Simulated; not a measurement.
**NiO2: single-point calculation (part 2 of 2)**

NiO2 (3 atoms in the cell); DFT PBE+U+J, scalar-relativistic, plane waves, PAW, U = 8 eV, J = 0.7 eV on Ni atom 1 d, spin-polarised; cutoff 420 eV, 8×8×8 k-mesh, Gaussian smearing of 0.05 eV, collinear spins. The structure was built on a prototype by a generator; it need not be a known phase. It belongs to a series of runs on one base structure; here: natural orbitals of the symmetric run, filled by rank.

```
SCF converged after 31 iterations
Magnetization: -0.0000 μB (15.0000 up, 15.0000 down)
Absolute magnetization: 2.0180 μB (∫|ρ↑−ρ↓|, with the PAW one-centre terms)
Spin contamination: 0.5915 ħ² per cell (⟨S²⟩ above its minimum at these occupations)
Per-site moments (μB) at R_I (Å): [(0.9540678195612523, 0.7806359103959786), (-0.44859339322780145, 0.7806359103959787), (-0.4485933932278013, 0.7806359103959786)]
Free energy (F): -6967.888114 eV
Harris-Foulkes:  -6967.888114 eV  (|F-HF|=1.76e-9)
Internal energy: -6967.887253 eV  (E = F + TS)
E sigma→0 (E₀):  -6967.887683 eV
Entropy (-TS):   -0.000861 eV (-0.287 meV/atom)
Fermi energy:    9.476374 eV
--- Per-component energies (eV) ---
  E_band       = -458.786286
  E_kinetic    = 623.976665
  E_local      = -5276.927509  (includes V_loc(G=0)·N_el)
  E_nonlocal   = 726.814379
  E_hartree    = 2183.546367
  E_xc         = -230.796052
  E_vxc        = -295.594793  (∫ρ·V_xc dr)
  E_hubbard    = 2.682162  (on-site DFT+U / exact-exchange correction)
  E_vhub       = -24.464442  (the Hubbard potential's part of the band-sum identity)
  E_paw        = -1936.827012  (= ΣΔE_a)
  E_vpaw       = -579.689433  (= ΣTr[D̂ρ^β])
  E_aug_tail   = 0.005044  (compensation charges beyond the density's cutoff)
  E_ewald      = -3060.361297
  E_smearing   = -0.000861  (= −TS)
  E_closure    = 0.000000  (closes the sum)
  Σ components = -6967.888114   (vs F -6967.888114, Δ=0.00e0)
--- DFT+U+J on-site energies (Liechtenstein; fll double counting; per corrected site; eV) ---
  site 0 (l=d): U=8.0000  J=0.7000  Tr N=8.1723  E_int=228.134483  E_dc=225.452321  E_U=2.682162
--- Specified on-site occupations, and those of the state reported ---
  electrons in the specified blocks: 5.9000 specified, 8.1723 found
  site 0 (l=d) ↓: largest change of an orbital's occupation 0.9777; electrons 1.0500 specified, 3.5864 found; spectral distance 1.4371
  site 0 (l=d) ↑: largest change of an orbital's occupation 0.1654; electrons 4.8500 specified, 4.5858 found; spectral distance 0.2371
--- Forces (eV/Å), atoms counted from 1 ---
  atom   1  Ni     0.00000000     0.00000000     0.00000000
  atom   2  O      0.00000000     0.00000000     0.32301067
  atom   3  O      0.00000000    -0.00000000    -0.32301067
  max |Σ_I F_I| component: 5.55e-17 eV/Å
--- Stress (GPa, compression-positive) ---
       21.295260       0.000000       0.000000
        0.000000      21.295260      -0.000000
        0.000000      -0.000000       7.250037
  P = ⅓ Tr σ = 16.6135 GPa (166.135 kbar)
--- Band table (eV; the first three rows and the last of 130) ---
  k-point 0 ↑: bands = ["-95.0704", "-55.4446", "-55.4446", "-55.3407", "-9.9202", "-7.3422", "1.6156", "2.2411", "2.2411", "3.8508", "3.8508", "6.9888", "8.9150", "8.9150", "9.7309", "10.6917", "10.6917", "17.5460", "20.5872", "27.1545", "29.2728"]
  k-point 1 ↑: bands = ["-95.0695", "-55.4529", "-55.4466", "-55.3395", "-9.6999", "-7.4064", "1.8412", "2.3038", "2.3910", "3.7485", "3.7624", "6.9186", "8.3649", "8.8581", "9.5325", "10.3055", "10.5653", "18.3474", "21.4251", "26.6207", "28.0602"]
  k-point 2 ↑: bands = ["-95.0675", "-55.4728", "-55.4515", "-55.3366", "-9.1251", "-7.5510", "2.0774", "2.6883", "2.7196", "3.5211", "3.6957", "6.6528", "7.5312", "8.3957", "8.5173", "10.0952", "10.4010", "20.0589", "23.2209", "25.1070", "26.9095"]
  k-point 64 ↓: bands = ["-93.7811", "-54.1900", "-54.1900", "-54.0731", "-10.1305", "-8.8379", "2.4893", "3.3477", "3.3477", "6.3030", "6.3538", "6.3538", "7.5997", "7.9612", "7.9612", "12.8887", "12.8887", "19.1718", "20.1490", "26.9180", "29.9369"]
Occupation matrices written to [file]
--- Löwdin populations: 3 sites ---
  site symbol       q [e]    m [muB]
     0     Ni     16.7360     1.0090
     1      O      6.5732    -0.5115
     2      O      6.5732    -0.5115
  spilling = 0.003917 (of n_electrons = 30.000000)
--- Occupation matrices: 1 shell (run DFT+U table (all-electron-ortho-atomic); ε = 2.11e-3) ---
  Ni0 d_3D: site group D3d (-3m)
  Ni0 d_3D up     Tr n = 4.5858  λ = 0.805 0.805 0.991 0.993 0.993  [2× xz 0.31 (Eg 1.00) Eg(1.00) | z2 1.00 (T2g 1.00) A1g(1.00) | 2× x2-y2 0.31 (T2g 1.00) Eg(1.00)]
  Ni0 d_3D dn     Tr n = 3.5864  λ = 0.296 0.296 0.998 0.998 0.998  [2× xz 0.33 (Eg 1.00) Eg(1.00) | 3× z2 0.33 (T2g 1.00) Eg(0.67)]
  specified occupation → Ni0 d_3D up: matrix, ‖Δ‖_F = 0.2371, Tr Δ = +0.2642, displaced = 0.1987, d_λ = 0.2371; orbital distance = 0.0000
  specified occupation → Ni0 d_3D dn: matrix, ‖Δ‖_F = 1.4371, Tr Δ = -2.5364, displaced = 1.2682, d_λ = 1.4371; orbital distance = 0.8165
  Tr n, λ and their labels are of the run-group-symmetrised matrices; stabiliser: 12 of 24 elements of G0×{1,Θ} (closed), max defect 2.1e-15 at τ = 4.5e-4
```

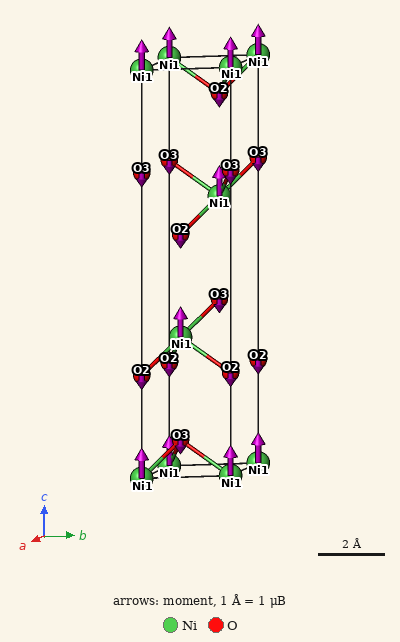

*Magnetic moments of the sites as pink arrows (ball-and-stick view of the cell 3 times as large as that of the calculation, set on its symmetry axes, seen slightly off an axis; atoms are numbered from 1 in the order of the input); small moments hardly show. The run is collinear, so the axis drawn is arbitrary.*

Site moments: Ni1 (0.95 μB); O2, O3 (−0.45 μB). They are counted near the atoms and needn't add up to the moment of the cell.

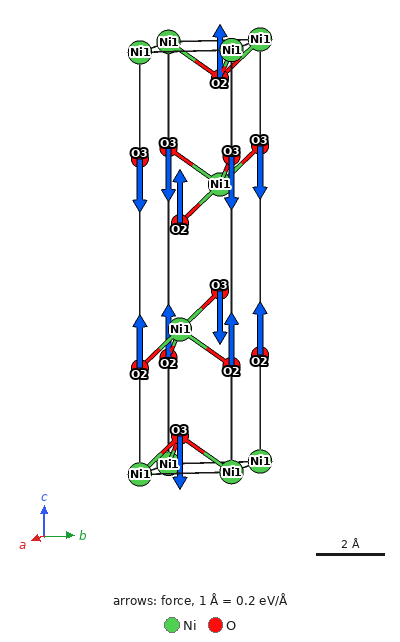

*Forces on the atoms as blue arrows (ball-and-stick view of the cell 3 times as large as that of the calculation, set on its symmetry axes, seen slightly off an axis; atoms are numbered from 1 in the order of the input).*

The largest act on O2, O3 (0.32 eV/Å). The geometry is not a stationary point of this energy.

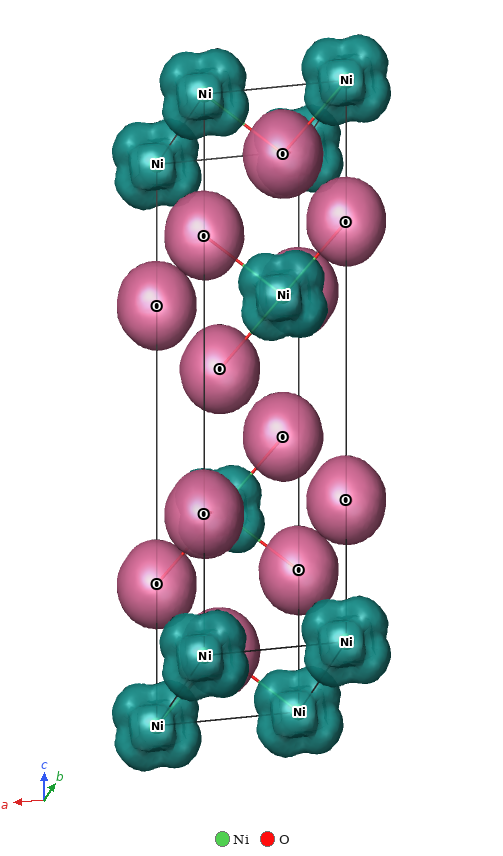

*Isosurfaces of the spin density (up minus down) at +0.05 (teal) and −0.05 e/Å³ (pink), seen at an oblique angle. Sticks mark near contacts. The outline is the cell set on symmetry axes of the magnetic structure.*

The cell of the calculation (3 atoms) carries 0.0 μB net. In a PAW calculation such maps are meaningful between the atoms, not at the nuclei.

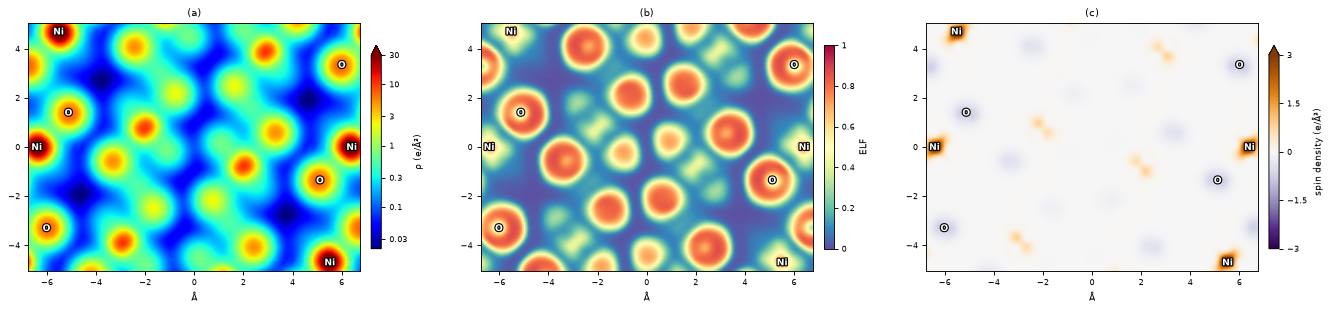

*(a) valence charge density (pseudo); (b) ELF; (c) spin density (up minus down) on the (111) plane of the conventional cell of the magnetic structure.*

Atoms in the plane: Ni and O. Ni–O (1.89 Å): the density is about 0.76 e/Å³ at the midpoint; the ELF is about 0.25 at the midpoint; a polar contact without a shared pair, in a metal. Away from the nuclei the density in this plane falls to 0.02 e/Å³ at its lowest. The strong features right at Ni lie inside the PAW spheres (semicore, d or f shells) and say nothing about bonding. The cell of the calculation (3 atoms) carries 0.0 μB net.

The run was set up as follows.

## Input file
```yaml
crystal:
  lattice:
    - [1.38111528, 0.79738728, 4.17563166]
    - [-1.38111528, 0.79738728, 4.17563166]
    - [0.0, -1.59477456, 4.17563166]
  atoms:
    - { symbol: Ni, position: [0.0, 0.0, 0.0], spin: 4.0 }
    - { symbol: O, position: [0.252, 0.252, 0.252] }
    - { symbol: O, position: [0.748, 0.748, 0.748] }
basis:
  ecutwfc: 420
  ecutrho_ratio: 4
kpoints:
  mp_grid: { grid: [8, 8, 8] }
hamiltonian:
  xc: pbe
  hubbard:
    sites:
      - { site: 0, l: d, u: 8.0, j: 0.7, starting_ns: [{ spin: up, occupation_matrix: s0up }, { spin: down, occupation_matrix: s0down }] }
    occupation_matrices:
      s0up:
        matrix:
          - [0.97, 0.0, 0.0, 0.0, 0.0]
          - [0.0, 0.97, 0.0, 0.0, 0.0]
          - [0.0, 0.0, 0.97, 0.0, 0.0]
          - [0.0, 0.0, 0.0, 0.97, 0.0]
          - [0.0, 0.0, 0.0, 0.0, 0.97]
      s0down:
        matrix:
          - [0.97, 0.0, 0.0, 0.0, 0.0]
          - [0.0, 0.02, 0.0, 0.0, 0.0]
          - [0.0, 0.0, 0.02, 0.0, 0.0]
          - [0.0, 0.0, 0.0, 0.02, 0.0]
          - [0.0, 0.0, 0.0, 0.0, 0.02]
    ns_hold: { iters: 10 }
scf:
  occupations: { method: gaussian, width: 0.05 }
  lower_state_search: "off"
  max_iter: 150
output:
  forces: true
  stress: true
  eigenvalues: true
  populations: true
  hubbard: { sites: [{ site: 0, l: d }] }
  write_density: true
  write_potential: true
  elf: true
  volumetric_format: npy
magnetization:
  spin_polarized: true
```

Launched with:
```bash
dft run input.yaml --threads 2 --pin off --max-ram 3072MiB --backend cpu --events-out ev --progress --plain --runs-dir out
```

## Key numbers

| quantity | value |
| --- | --- |
| outcome | converged |
| space group (tolerance 0.01 Å) | R-3m (166) |
| electrons treated | 30 |
| free energy | −6967.8881 eV |
| Fermi energy | 9.476 eV |
| gap on the k-point mesh | none (metallic) |
| net moment of the cell | 0.00 μB |
| integrated absolute moment | 2.02 μB |
| pressure | 16.61 GPa |
| largest force (length of the vector) | 0.323 eV/Å |
| hardware | 2 threads of AMD EPYC (Zen 5), 16 GiB of memory available, shared host |
| wall time | 2.8 s (CPU time 5.2 s) |
| peak memory | 0.43 GiB |

## Remarks

Warnings of the run: the typed occupations were not kept.
